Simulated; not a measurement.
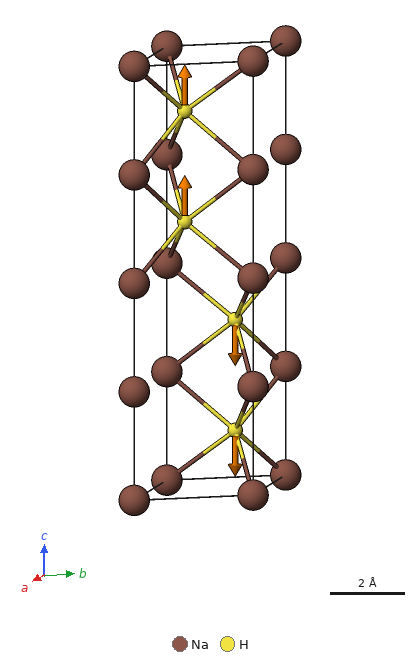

One vibrational mode of crystalline NaH (a generated structure) at the zone centre. The orange arrows give the relative displacements of the atoms. The picture is a ball-and-stick view of the cell of the calculation, seen slightly off an axis.

These are results of an electronic-structure code, DFT PBE, scalar-relativistic, plane waves, PAW, not measurements. Set-up: plane-wave cutoff 420 eV; k-point mesh 12 × 12 × 2; occupations fixed; no spin polarisation.

Frequencies are those without the non-analytic (LO–TO) term.

### Describe the mode and give its frequency.

This is the B₁g mode at 888 cm⁻¹, optical level 12 of 14, counted from below, silent by symmetry (neither infrared- nor Raman-active). The Na (2a) atoms stay at rest; the Na (2b) atoms hardly move; all motion is along c; atoms of one kind move against one another, with no net shift of their sublattice; the kinetic energy is shared as H 98 %, Na 2 %.

The PBE phonon run behind this took 12 min on one thread of Arm Neoverse V1, with a peak memory of 1.2 GiB. Command: `dft run input.yaml --threads 1 --pin off --max-ram 2560MiB --backend cpu --events-out ev --progress --plain --runs-dir out`. The host was shared, so the time is rough. The program was a development build.
